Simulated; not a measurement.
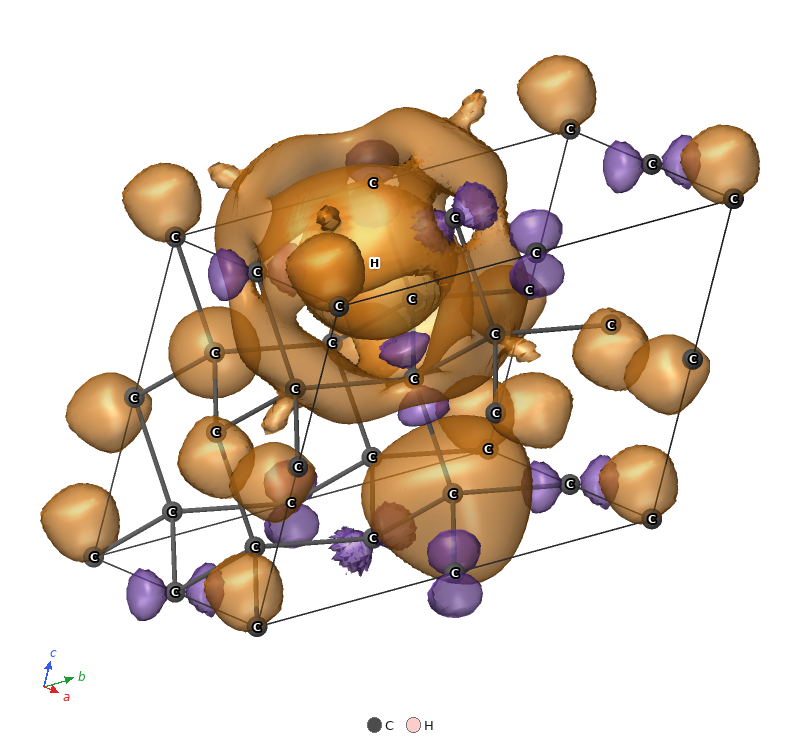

Figure 1: HC$_{16}$ (cell with a defect). Isosurfaces of the spin density at +0.008 (orange) and −0.008 e/Å³ (purple), seen slightly off an axis. Sticks mark near contacts.

Spin-polarised.

All numbers below come from DFT PBE, scalar-relativistic, plane waves, PAW.

### Describe the spin distribution.

The largest spin moments sit on H: +0.4 μB in one cell of 17 atoms, with smaller moments on other sites: C (up to +0.09 μB): with much of the spin spread outside that site. The cell of the calculation (17 atoms) carries 0.9 μB of net spin moment.

Run time: the PBE relaxation behind this (17 atoms in its input) needed 28 s on 2 threads of AMD EPYC 7B13 (Zen 3), with a peak memory of 0.47 GiB. The host was shared, so the time is rough. The program was a development build.
